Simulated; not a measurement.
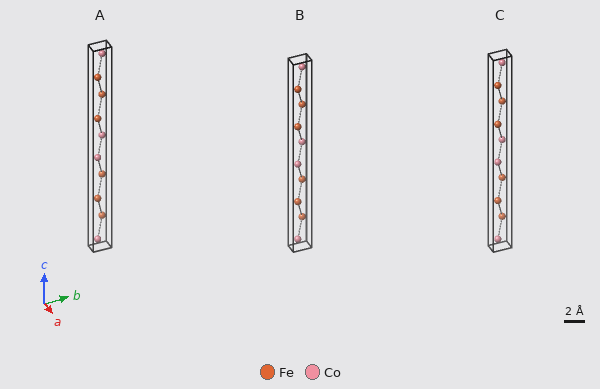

3 geometries from one relaxation of crystalline Fe3Co2 (a generated structure, set up in P6_3/mmc) (coarse preliminary run), in shuffled order. Style: ball-and-stick. Shown: the cell of the calculation, slightly off an axis.

Level of theory: DFT PBE, scalar-relativistic, plane waves, PAW. Settings: plane-wave cutoff 420 eV; k-point mesh 6 × 6 × 1; occupations gaussian; smearing width 0.1 eV; collinear spin; cell and atoms relaxed; force threshold 0.04 eV/Å; at most 70 steps.

> Put them in the order of the run, from the start to the converged end.

B, C, A. They are steps 0, 1, 7, at +63.2 meV per atom, +28.1 meV per atom relative to the last. Over 5 accepted moves (7 points after the start) the energy falls by 63.2 meV per atom. Largest force component: 0.58 eV/Å at the start, 0.00093 eV/Å at the end. Pressure: 11.80 GPa at the start and 0.05 GPa at the end. At 2 points the geometry stayed and the basis and grid were re-selected for the new cell (energy shift of 1.8 meV per atom at most each time). The largest moves relative to the cell, 0.065 Å, are those of Co atoms. Largest moves by element: Co 0.065 Å, Fe 0.059 Å. The drawn cell changes as follows: a = b 2.528 → 2.509 Å (−0.8 %), c 19.845 → 21.262 Å (+7.1 %); the volume changes by +5.5 %. Near-neighbour distances that change, for instance: Fe–Fe 2.463 → 2.621 Å, Co–Fe 2.463 → 2.578 Å, Co–Co 2.528 → 2.509 Å, Fe–Fe 2.528 → 2.509 Å. The space group stays P6_3/mmc (No. 194). The run took 83 s on 1 thread of Intel(R) Xeon(R) 6975P-C (Granite Rapids), on a shared host, peak memory 0.62 GiB.

Limits of the set-up: the k-point mesh may be coarse for a cell with partly filled bands.
